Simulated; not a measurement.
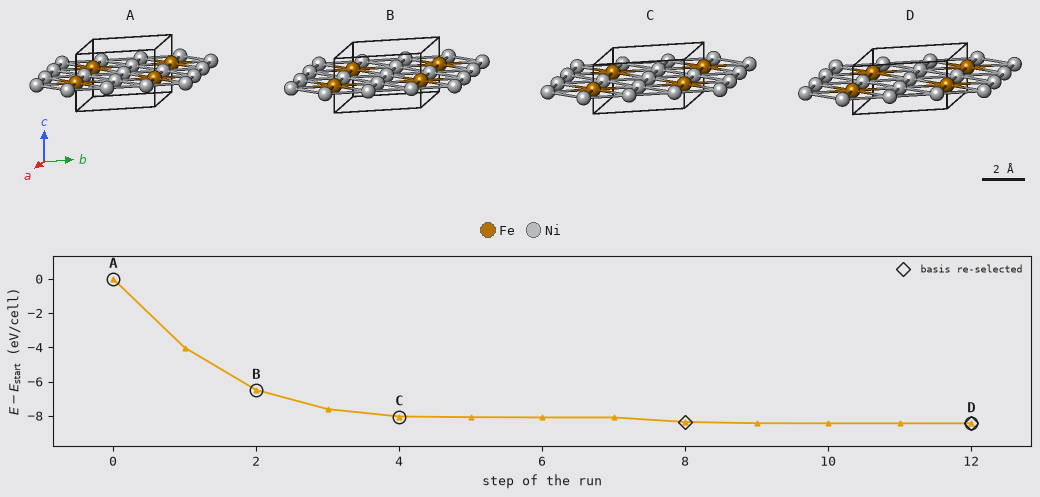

Frames of a relaxation of a crystal of FeNi$_{3}$ (a generated structure, set up in P6/mmm) (coarse preliminary run), marked on the history of the run. The picture is a ball-and-stick view of the cell of the calculation, seen slightly off an axis.

Computed with DFT PBE, scalar-relativistic, plane waves, PAW. Set-up: plane-wave cutoff 420 eV; k-point mesh 6 × 6 × 6; occupations gaussian; smearing width 0.1 eV; collinear spin; cell and atoms relaxed; force threshold 0.04 eV/Å; at most 70 steps.

What happens along the run?

The atoms keep their places relative to the cell (all moves are under 0.005 Å). The volume changes by +20.6 %, with a = b 4.037 → 4.845 Å (+20.0 %), c 2.839 → 2.378 Å (−16.3 %). Among the contacts that change: Ni–Ni 2.839 → 2.378 Å, Fe–Fe 2.839 → 2.378 Å, Fe–Ni 2.019 → 2.422 Å, Ni–Ni 2.019 → 2.422 Å. The space group stays P6/mmm (No. 191). The energy falls by 8.437 eV per cell of the calculation in 10 accepted moves (12 points after the start). All forces vanish by symmetry, so only the cell relaxes. Pressure: 130.00 GPa at the start and −0.10 GPa at the end. The SCF was repeated twice at an unchanged geometry on a basis and grid sized afresh for the cell, which shifted the energy by 0.266 eV per cell of the calculation at most. The program noted that the starting moments weren't kept. Energy changes below include the shifts from bases selected anew. From step 0 to 2: volume +14.5 %, energy −6.484 eV per cell of the calculation. From step 2 to 4: volume −0.4 %, energy −1.552 eV per cell of the calculation. From step 4 to 12: volume +5.7 %, energy −0.400 eV per cell of the calculation.

The PBE cell relaxation behind this (4 atoms in its input) took 3.5 min (wall time) on one thread of Arm Neoverse V2, with a peak memory of 0.47 GiB. Launch command: `dft run input.yaml --threads 1 --pin off --max-ram 2560MiB --backend cpu --events-out ev --progress --plain --runs-dir out`. The host was shared, so the time is rough. The program was a development build.
